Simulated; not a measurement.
**Two runs on GaN**

System: GaN (2 atoms in the cell).
Method of the first run: independent-particle optics of r2SCAN bands, plane waves, PAW, no spin polarisation.

The structure was built on a prototype by a generator. The geometry comes from this level: r2SCAN. Text and figures count atoms from 1; the logs count them from 0 in places.

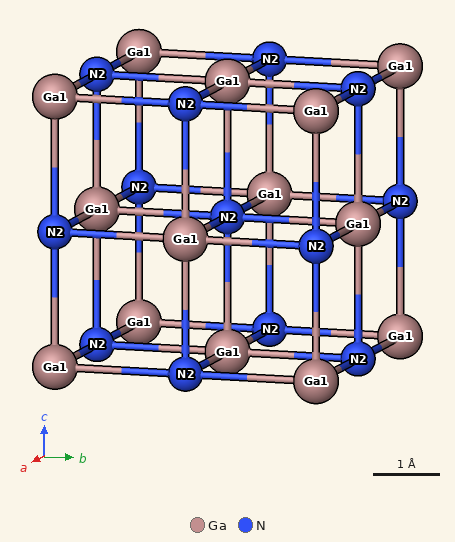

Fig. 1: The structure as given in the input (ball-and-stick view of the cell 4 times as large as that of the calculation, set on its symmetry axes, seen slightly off an axis; atoms are numbered from 1 in the order of the input). An atom can appear more than once, as a periodic image. Near neighbours in the periodic cell (some may lie outside the picture): Ga has 6 N at 2.11 Å; N has 6 Ga at 2.11 Å.

Input, the first run:
```yaml
crystal:
  lattice:
    - [0.0, 2.108515235, 2.108515235]
    - [2.108515235, 0.0, 2.108515235]
    - [2.108515235, 2.108515235, 0.0]
  atoms:
    - { symbol: Ga, position: [0.0, 0.0, 0.0] }
    - { symbol: "N", position: [0.5, 0.5, 0.5] }
kpoints:
  mp_grid: { grid: [8, 8, 8] }
hamiltonian:
  xc: r2scan
scf:
  occupations: { method: fixed }
output:
  optics:
    e_range: [0, 12]
    de: 0.05
    sigma: 0.1
    bands: { spectra_wanted_up_to: 12 }
```

Launched with:
```bash
dft run input.yaml --threads 4 --pin off --max-ram 3686MiB --backend cpu --events-out ev --progress --plain --runs-dir out
```

Hardware: 4 threads of Arm Neoverse V2, 24 GiB of memory available, shared host.

Output, shortened to warnings, some set-up lines, iterations and results (the first run):
```
Basis set: ecut = 500 eV, 531 PW (Γ), exchange–correlation on 96×96×96 points (64 copies of the dense FFT grid, shifted against one another)
Symmetry: 48 space group operations
k-points: 29 of 512
Initial density: superposition of atomic densities (neutral atoms: chi_scale 0, normalization atom), corrected by the library's trained network
[...]
SCF iter   1: F=—  HF=-4175.380467 eV  |F-HF|=—  |Δ(HF+E_count)|=         —  Δρ=1.66e-2  dr2=1.83e-2  dr2_τ=9.34e-2  ethr=1.77e-3  ⟨swp⟩=4.2  Hψ=1758  notcnv=0  defer=32
SCF iter   2: F=—  HF=-4175.436029 eV  |F-HF|=—  |Δ(HF+E_count)|=   5.56e-2  Δρ=6.89e-3  dr2=4.71e-3  dr2_τ=8.67e-5  ethr=1.02e-4  ⟨swp⟩=2.3  Hψ=954  notcnv=0  defer=54
SCF iter   3: F=—  HF=-4175.436416 eV  |F-HF|=—  |Δ(HF+E_count)|=   3.86e-4  Δρ=4.10e-3  dr2=1.13e-3  dr2_τ=1.19e-4  ethr=2.61e-5  ⟨swp⟩=2.5  Hψ=661  notcnv=0  defer=55
SCF iter   4: F=—  HF=-4175.436395 eV  |F-HF|=—  |Δ(HF+E_count)|=   2.04e-5  Δρ=1.01e-3  dr2=1.51e-4  dr2_τ=4.15e-5  ethr=6.26e-6  ⟨swp⟩=2.7  Hψ=654  notcnv=0  defer=55
SCF iter   5: F=—  HF=-4175.436370 eV  |F-HF|=—  |Δ(HF+E_count)|=   2.58e-5  Δρ=1.73e-4  dr2=5.52e-6  dr2_τ=3.55e-7  ethr=8.41e-7  ⟨swp⟩=2.1  Hψ=535  notcnv=0  defer=38
SCF iter   6: F=—  HF=-4175.436375 eV  |F-HF|=—  |Δ(HF+E_count)|=   5.52e-6  Δρ=1.08e-4  dr2=2.20e-6  dr2_τ=1.53e-7  ethr=3.07e-8  ⟨swp⟩=2.0  Hψ=633  notcnv=0
SCF iter   7: F=—  HF=-4175.436371 eV  |F-HF|=—  |Δ(HF+E_count)|=   4.20e-6  Δρ=5.33e-5  dr2=5.44e-7  dr2_τ=6.45e-9  ethr=1.22e-8  ⟨swp⟩=1.0  Hψ=380  notcnv=0
SCF iter   8: F=—  HF=-4175.436371 eV  |F-HF|=—  |Δ(HF+E_count)|=   1.14e-7  Δρ=1.25e-5  dr2=3.09e-8  dr2_τ=3.14e-10  ethr=3.02e-9  ⟨swp⟩=2.0  Hψ=433  notcnv=0
SCF iter   9: F=—  HF=-4175.436371 eV  |F-HF|=—  |Δ(HF+E_count)|=   6.60e-9  Δρ=1.70e-6  dr2=5.81e-10  dr2_τ=8.23e-12  ethr=1.71e-10  ⟨swp⟩=2.0  Hψ=455  notcnv=0
SCF iter  10: F=-4175.436371 eV  HF=-4175.436371 eV  |F-HF|=1.82e-12  |Δ(HF+E_count)|=  4.00e-11  Δρ=6.74e-8  dr2=8.14e-13  dr2_τ=1.15e-14  ethr=1.00e-12  ⟨swp⟩=3.0  Hψ=1549  …
SCF 1 converged in 10 iterations: F = -4175.436371 eV  dr2 = 8.14e-13
NSCF: frozen V_eff on 29 k-points
Optics k sum: 0 of 29 k-points
Optics k sum: 2 of 29 k-points
Optics k sum: 3 of 29 k-points
Optics k sum: 5 of 29 k-points
Optics k sum: 6 of 29 k-points
Optics k sum: 8 of 29 k-points
Optics k sum: 9 of 29 k-points
Optics k sum: 11 of 29 k-points
Optics k sum: 12 of 29 k-points
Optics k sum: 14 of 29 k-points
Optics k sum: 15 of 29 k-points
Optics k sum: 16 of 29 k-points
Optics k sum: 18 of 29 k-points
Optics k sum: 19 of 29 k-points
Optics k sum: 21 of 29 k-points
Optics k sum: 22 of 29 k-points
Optics k sum: 24 of 29 k-points
Optics k sum: 25 of 29 k-points
Optics k sum: 27 of 29 k-points
Optics k sum: 28 of 29 k-points
Optics k sum: 29 of 29 k-points
Optics k sum: 0 of 29 k-points
Optics k sum: 2 of 29 k-points
Optics k sum: 3 of 29 k-points
Optics k sum: 5 of 29 k-points
Optics k sum: 6 of 29 k-points
Optics k sum: 8 of 29 k-points
Optics k sum: 9 of 29 k-points
Optics k sum: 11 of 29 k-points
Optics k sum: 12 of 29 k-points
Optics k sum: 14 of 29 k-points
Optics k sum: 15 of 29 k-points
Optics k sum: 16 of 29 k-points
Optics k sum: 18 of 29 k-points
Optics k sum: 19 of 29 k-points
Optics k sum: 21 of 29 k-points
Optics k sum: 22 of 29 k-points
Optics k sum: 24 of 29 k-points
Optics k sum: 25 of 29 k-points
Optics k sum: 27 of 29 k-points
Optics k sum: 28 of 29 k-points
Optics k sum: 29 of 29 k-points
[...]
```

The second run used a changed input.

The two runs side by side:

| quantity | the first run | the second run |
| --- | --- | --- |
| outcome | converged | converged |
| free energy per atom (eV) | −2087.7182 | −2083.4721 |
| gap on the mesh (eV) | 1.19 | 0.66 |
| SCF iterations | 10 | 7 |
| irreducible k-points | 29 | 29 |
| plane waves at Γ | 531 | 339 |
| wall time (shared host) | 2.9 s | 1.9 s |

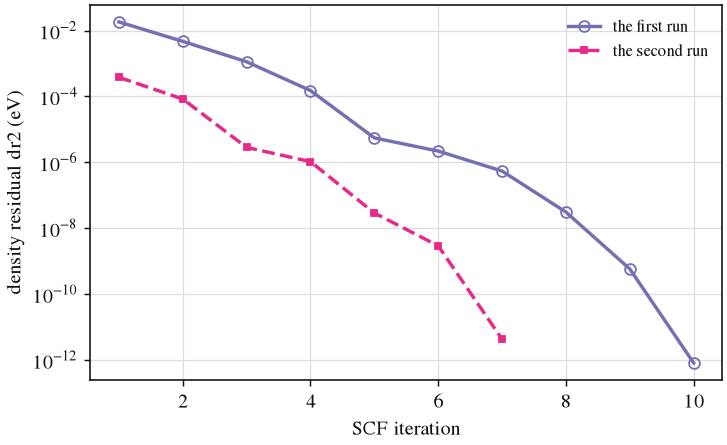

Fig. 2: Convergence of the two runs: density residual dr2 against the SCF iteration. The first run takes 10 iterations in all, and the second run takes 7.

What was changed in the input?

The change (lines with − go, lines with + come):
```diff
-  xc: r2scan
+  xc: pbe
```

The total energies belong to different methods, so their difference says nothing on which is more stable or more accurate. The gap on the mesh goes from 1.19 to 0.66 eV. The functional changes from r2SCAN to PBE. The SCF takes 7 iterations against 10. The default cutoff goes from 500 to 420 eV with the change. The plane waves at Γ go from 531 to 339.

Output, shortened to warnings, some set-up lines, iterations and results (the second run):
```
Basis set: ecut = 420 eV, 339 PW (Γ)
Symmetry: 48 space group operations
k-points: 29 of 512
Initial density: superposition of atomic densities (neutral atoms: chi_scale 0, normalization atom), corrected by the library's trained network
[...]
SCF iter   1: F=—  HF=-4166.944231 eV  |F-HF|=—  |Δ(HF+E_count)|=         —  Δρ=2.38e-3  dr2=3.82e-4  ethr=1.77e-3  ⟨swp⟩=4.3  Hψ=1787  notcnv=0  defer=32
SCF iter   2: F=—  HF=-4166.944188 eV  |F-HF|=—  |Δ(HF+E_count)|=   4.30e-5  Δρ=1.19e-3  dr2=8.37e-5  ethr=2.12e-6  ⟨swp⟩=2.1  Hψ=869  notcnv=0  defer=39
SCF iter   3: F=—  HF=-4166.944247 eV  |F-HF|=—  |Δ(HF+E_count)|=   5.92e-5  Δρ=1.42e-4  dr2=2.84e-6  ethr=4.65e-7  ⟨swp⟩=2.1  Hψ=643  notcnv=0  defer=13
SCF iter   4: F=—  HF=-4166.944241 eV  |F-HF|=—  |Δ(HF+E_count)|=   6.31e-6  Δρ=7.87e-5  dr2=1.05e-6  ethr=1.58e-8  ⟨swp⟩=2.0  Hψ=632  notcnv=0
SCF iter   5: F=—  HF=-4166.944243 eV  |F-HF|=—  |Δ(HF+E_count)|=   2.53e-6  Δρ=1.60e-5  dr2=2.90e-8  ethr=5.85e-9  ⟨swp⟩=2.8  Hψ=614  notcnv=0
SCF iter   6: F=—  HF=-4166.944243 eV  |F-HF|=—  |Δ(HF+E_count)|=   1.75e-8  Δρ=5.68e-6  dr2=2.93e-9  ethr=1.61e-10  ⟨swp⟩=2.2  Hψ=599  notcnv=0
SCF iter   7: F=-4166.944243 eV  HF=-4166.944243 eV  |F-HF|=1.82e-12  |Δ(HF+E_count)|=  8.36e-10  Δρ=2.85e-7  dr2=4.28e-12  ethr=1.00e-12  ⟨swp⟩=3.3  Hψ=1618  notcnv=0
SCF 1 converged in 7 iterations: F = -4166.944243 eV  dr2 = 4.28e-12
NSCF: frozen V_eff on 29 k-points
Optics k sum: 0 of 29 k-points
Optics k sum: 2 of 29 k-points
Optics k sum: 3 of 29 k-points
Optics k sum: 5 of 29 k-points
Optics k sum: 6 of 29 k-points
Optics k sum: 8 of 29 k-points
Optics k sum: 9 of 29 k-points
Optics k sum: 11 of 29 k-points
Optics k sum: 12 of 29 k-points
Optics k sum: 14 of 29 k-points
Optics k sum: 15 of 29 k-points
Optics k sum: 16 of 29 k-points
Optics k sum: 18 of 29 k-points
Optics k sum: 19 of 29 k-points
Optics k sum: 21 of 29 k-points
Optics k sum: 22 of 29 k-points
Optics k sum: 24 of 29 k-points
Optics k sum: 25 of 29 k-points
Optics k sum: 27 of 29 k-points
Optics k sum: 28 of 29 k-points
Optics k sum: 29 of 29 k-points
Optics k sum: 0 of 29 k-points
Optics k sum: 2 of 29 k-points
Optics k sum: 3 of 29 k-points
Optics k sum: 5 of 29 k-points
Optics k sum: 6 of 29 k-points
Optics k sum: 8 of 29 k-points
Optics k sum: 9 of 29 k-points
Optics k sum: 11 of 29 k-points
Optics k sum: 12 of 29 k-points
Optics k sum: 14 of 29 k-points
Optics k sum: 15 of 29 k-points
Optics k sum: 16 of 29 k-points
Optics k sum: 18 of 29 k-points
Optics k sum: 19 of 29 k-points
Optics k sum: 21 of 29 k-points
Optics k sum: 22 of 29 k-points
Optics k sum: 24 of 29 k-points
Optics k sum: 25 of 29 k-points
Optics k sum: 27 of 29 k-points
Optics k sum: 28 of 29 k-points
Optics k sum: 29 of 29 k-points
[...]
```
